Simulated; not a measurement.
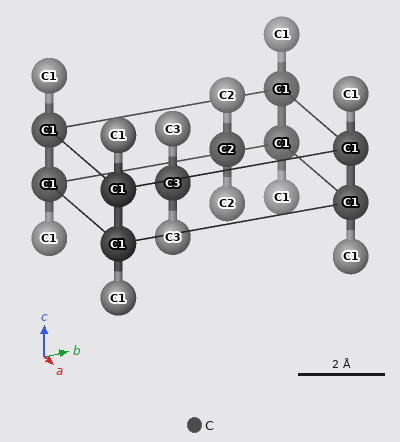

**Figure 1.** The input geometry (ball-and-stick view of the cell of the calculation, seen slightly off an axis; neighbours outside the cell are drawn fainter; atoms are numbered from 1 in the order of the input).

## Single-point calculation of C

C (3 atoms in the cell), computed with DFT, RPBE, plane waves (420 eV) with PAW, scalar-relativistic, no spin polarisation.

Figures and captions count atoms from 1; the log counts them from 0 in places.

Output
```
Engine: dft, x86_64-unknown-linux-gnu
Pseudopotentials: kind: paw
Pseudopotential: C, paw, valence charge 4, recommended cutoff 420 eV (normal), [file]
Functional definition: RPBE
  parameter kappa = 0.804
  parameter beta = 0.06672455060314922
  exchange = rpbe_x(kappa = kappa, mu = beta*pi^2/3)
  correlation = pbe_c(beta = beta)
Crystal: 3 atoms, lattice volume = 60.614 Å³
Basis set: ecut = 420 eV, 1157 PW (Γ)
Bands: 10, of which v1, the nominal top of the filled ones, is band 6 counted from 1 (5 counted from 0)
Symmetry: 24 space group operations
Space group: P6/mmm (ITA 191), of the structure as read, at distance tolerance 3.9e-5 Å
k-points: 136 of 1568
Non-local potential: C, projectors of the file, l = 0: 2, l = 1: 2, l = 2: 1
PAW form: soft (Blöchl's): semilocal exchange-correlation on the pseudo side does not see the compensation charge
PAW frozen core: C, regenerated for the run's functional, and the local potential with it (the file was generated under x = pbe(κ = 0.804, μ = 0.2195149727645171), c = pbe(β = 0.06672455060314922))
PAW one-centre angular grid: C, 110 points (default); XC on 64 Gauss nodes
Initial density: superposition of atomic densities (neutral atoms: chi_scale 0, normalization atom), corrected by the library's trained network
Initial wavefunctions: pseudopotential atomic-orbital guess
Functional: x = rpbe, c = pbe(β = 0.06672455060314922)
SCF iter   1: F=—  HF=-754.072325 eV  |F-HF|=—  |Δ(HF+E_count)|=         —  Δρ=4.55e-3  dr2=4.05e-3  ethr=1.77e-3  ⟨swp⟩=5.1  Hψ=8570  notcnv=0
preconditioner: auto → LDOS  [metal: Δε(μ)=0.034 eV  Ē_g=14.643 eV  σ=0.100 eV  W_gap=0.08  n_scr=18 (ndim 8)  ℏωp=16.5 eV  f_vac=0.325  D(μ)=1.24/eV (n_scr^D=12)  β→1.0]
SCF iter   2: F=—  HF=-754.075469 eV  |F-HF|=—  |Δ(HF+E_count)|=   3.14e-3  Δρ=4.38e-4  dr2=1.48e-4  ethr=3.37e-5  ⟨swp⟩=1.8  Hψ=3196  notcnv=0  defer=20
SCF iter   3: F=—  HF=-754.075536 eV  |F-HF|=—  |Δ(HF+E_count)|=   6.76e-5  Δρ=1.30e-4  dr2=6.03e-6  ethr=1.23e-6  ⟨swp⟩=2.2  Hψ=2093  notcnv=0  defer=20
SCF iter   4: F=—  HF=-754.075542 eV  |F-HF|=—  |Δ(HF+E_count)|=   6.09e-6  Δρ=2.00e-5  dr2=4.45e-7  ethr=5.02e-8  ⟨swp⟩=2.2  Hψ=2072  notcnv=0  defer=20
iter 5 did not close the SCF: its close was put off for the readings that it lacked (scf_convergence_deferred on its scf_iter line)
SCF iter   5: F=-754.075542 eV  HF=-754.075542 eV  |F-HF|=1.49e-9  |Δ(HF+E_count)|=   4.36e-8  Δρ=2.53e-6  dr2=3.66e-9  ethr=3.71e-9  ⟨swp⟩=2.4  Hψ=2224  notcnv=0  defer=20
SCF iter   6: F=-754.075542 eV  HF=-754.075542 eV  |F-HF|=7.41e-11  |Δ(HF+E_count)|=   2.77e-9  Δρ=2.90e-7  dr2=1.98e-11  ethr=3.05e-11  ⟨swp⟩=2.4  Hψ=5127  notcnv=0
SCF 1 converged in 6 iterations: F = -754.075542 eV  dr2 = 1.98e-11
  greatest PAW one-centre occupation: 0.693 electrons in one spin orbital (limit 2), on the C atom at site 2 (counted from 0), in its partial waves of l = 0
SCF converged after 6 iterations
Free energy (F): -754.075542 eV
Harris-Foulkes:  -754.075542 eV  (|F-HF|=7.41e-11)
Internal energy: -754.037434 eV  (E = F + TS)
E sigma→0 (E₀):  -754.056488 eV
Entropy (-TS):   -0.038108 eV (-12.703 meV/atom)
Fermi energy:    -0.102133 eV
--- Per-component energies (eV) ---
  E_band       = -100.270716
  E_kinetic    = 264.353566
  E_local      = -724.177474  (includes V_loc(G=0)·N_el)
  E_nonlocal   = 81.498575
  E_hartree    = 235.053816
  E_xc         = -140.564443
  E_vxc        = -172.846288  (∫ρ·V_xc dr)
  E_paw        = -301.484764  (= ΣΔE_a)
  E_vpaw       = -19.206689  (= ΣTr[D̂ρ^β])
  E_aug_tail   = 0.000023  (compensation charges beyond the density's cutoff)
  E_ewald      = -168.672291
  E_core_change = -0.044443  (= ΣΔE_core)
  E_smearing   = -0.038108  (= −TS)
  E_closure    = 0.000000  (closes the sum)
  Σ components = -754.075542   (vs F -754.075542, Δ=0.00e0)
--- Band table (eV; the first three rows and the last of 136) ---
  k-point 0: bands = ["-16.4685", "-16.3926", "-16.3926", "-5.4981", "-5.4981", "-5.4977", "-5.4977", "-5.1330", "-5.1330", "4.0374"]
  k-point 1: bands = ["-16.4174", "-16.3421", "-16.3421", "-5.4142", "-5.4142", "-5.4139", "-5.4139", "-5.0496", "-5.0496", "4.1129"]
  k-point 2: bands = ["-16.2650", "-16.1916", "-16.1915", "-5.1629", "-5.1629", "-5.1627", "-5.1627", "-4.7997", "-4.7997", "4.3386"]
  k-point 135: bands = ["-9.1163", "-9.1160", "-9.1158", "8.1661", "8.1742", "8.1817", "10.8904", "10.9260", "10.9326", "10.9327"]
```

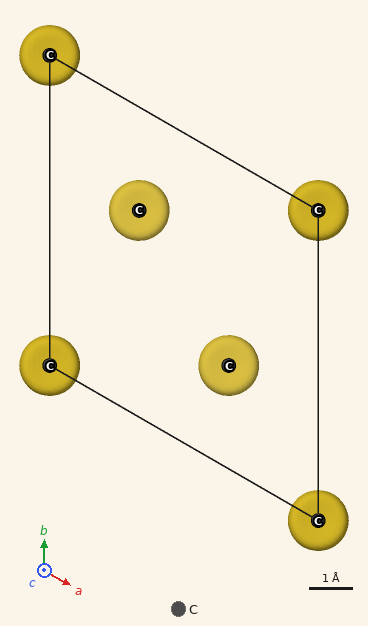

**Figure 2.** Isosurface of the electron localisation function at 0.8 (yellow), seen along the c axis. Core shells and regions of very low density are left out. Sticks mark near contacts. The outline is the cell set on symmetry axes. Profiles from the grid: C–C (1.29 Å): the ELF peaks at about 0.90 between the atoms (inside overlapping PAW spheres, so only a guide) (a multiple bond by its length, whose ELF region spreads away from the axis). In a PAW calculation such maps are meaningful between the atoms, not at the nuclei.

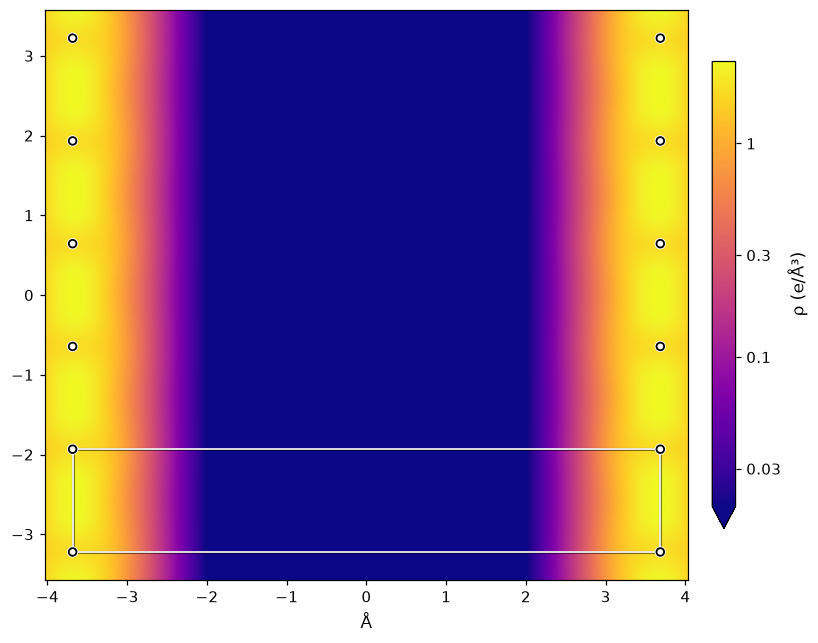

**Figure 3.** Valence electron density on the (100) plane of the conventional cell. Circles mark the nuclei in the plane (C). The plane passes through C nuclei. C–C (1.29 Å): ρ at the midpoint is about 2.4 e/Å³, a local maximum along the line. Away from the nuclei the density in this plane falls to 0.003 e/Å³ at its lowest.

The run was set up as follows.

The input
```yaml
crystal:
  lattice:
    - [7.3698092192, 1.0e-10, 0.0]
    - [-3.6849046096, 6.3824420048, 0.0]
    - [0.0, 0.0, 1.28864198]
  atoms:
    - { symbol: C, position: [0.0, 1.0, 0.0] }
    - { symbol: C, position: [0.3333333333, 0.6666666667, 0.5] }
    - { symbol: C, position: [0.6666666667, 0.3333333333, 0.5] }
hamiltonian:
  xc: rpbe
  pseudopotentials:
    kind: paw
    paw:
      C: "pseudopotentials/C.paw"
basis:
  ecutwfc: 420
  fft_grid_basis: typed
kpoints:
  mp_grid: { grid: [7, 7, 32], shift: [0, 0, 0] }
magnetization:
  spin_polarized: false
scf:
  occupations: { method: fermi_dirac, width: 0.1 }
output:
  write_density: true
  write_potential: true
  elf: true
  volumetric_format: npy
```

Command:
```bash
dft run input.yaml --threads 2 --pin off --max-ram 5120MiB --backend cpu --events-out ev --progress --plain --runs-dir out
```

Results in brief

- outcome: converged
- space group (tolerance 0.01 Å): P6/mmm (191)
- electrons treated: 12
- free energy: −754.0755 eV
- Fermi energy: −0.102 eV
- hardware: 2 threads of AMD EPYC (Zen 5), 176 GiB of memory available, shared host
- wall time: 1.4 s (CPU time 2.4 s)
- peak memory: 0.42 GiB
